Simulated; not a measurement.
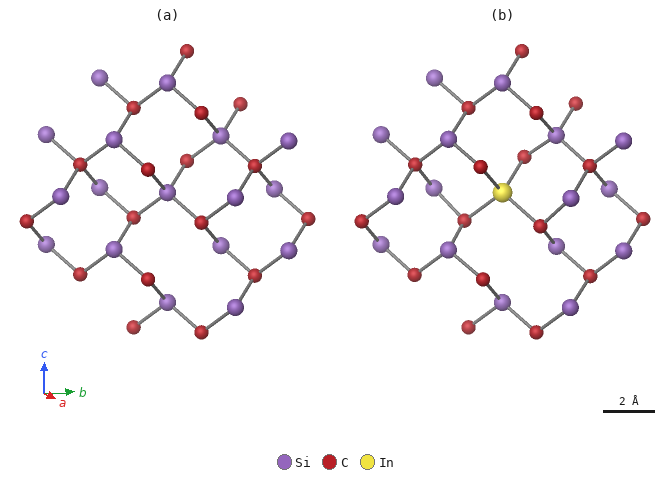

Left: perfect SiC. Right: the same region with one point defect, after relaxing the atoms in a supercell of 64 sites. A ball-and-stick model of the atoms within 6.0 Å of one point, in a slice 3.4 Å thick across the line of sight, seen slightly off an axis.

Level of theory: DFT, PBEsol, PAW, plane waves. Settings: plane-wave cutoff 420 eV; k-point mesh 1 × 1 × 1; mesh shifted by (0.25, 0.25, 0.25); no spin polarisation. Fermi-Dirac smearing of 0.01 eV. A uniform background neutralises the charged cell. The axes drawn are those of the host's conventional cell.

**Which defect is it?**

A silicon atom is replaced by indium.

The charge state of the cell is −1.

**What does the relaxation do around it?**

In the host the Si atom has 4 C at 1.89 Å; the In atom ends with 4 C at 2.11 to 2.12 Å. Of the host's atoms, a carbon atom moves furthest from its site, by 0.24 Å.

Limits of the set-up: the cell is charged, on a uniform background, and energies carry no finite-size correction.

Run time: the run behind this (64 atoms in its input, 3 SCF iterations) took 4.1 s of wall time on one NVIDIA GB300 GPU, with 8 threads of Arm Neoverse V2. The machine was shared with other jobs. The program was a development build.
